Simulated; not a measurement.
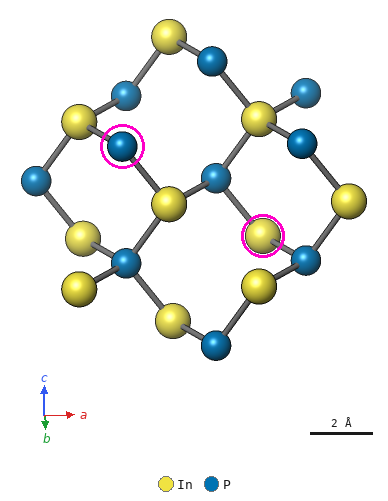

Perfect InP. The picture is a ball-and-stick view of the atoms within 6.0 Å of one point, in a slice 5.0 Å thick across the line of sight, seen from a free direction.

The calculation used DFT, PBEsol, PAW, plane waves. (plane-wave cutoff 420 eV; k-point mesh 1 × 1 × 1; mesh shifted by (0.25, 0.25, 0.25); no spin polarisation) Fermi-Dirac smearing of 0.01 eV. The axes drawn are those of the host's conventional cell.

An indium atom is replaced by tin and a phosphorus atom is taken out (a vacancy), the two sites 6.4 Å apart at the ringed places, in charge state 0. The supercell has 64 sites, and the atoms are relaxed at the host's cell.

Q: Predict the relaxed surroundings of the defect.

A: In the host the In atom has 4 P at 2.55 Å; the Sn atom ends with 4 P at 2.53 to 2.55 Å. Around the empty P site the host had 4 In at 2.55 Å; after relaxation the nearest atoms are 4 In at 2.12 to 2.24 Å. Of the host's atoms, an indium atom moves furthest from its site, by 0.56 Å.

The relaxed defect, seen from the same direction:

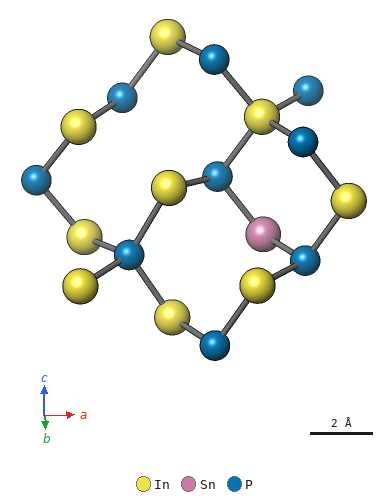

Timing: the PBEsol relaxation behind this (63 atoms in its input) needed 14 s of wall time on one NVIDIA GB200 GPU, with 8 threads of Arm Neoverse V2. Command: `dft run in.yaml --threads 8 --pin off --max-ram 118750MiB --runs-dir r --events-out ev --progress --plain --backend cuda --devices 0, --max-vram 170GiB`. The machine was shared, and the program was a development build.
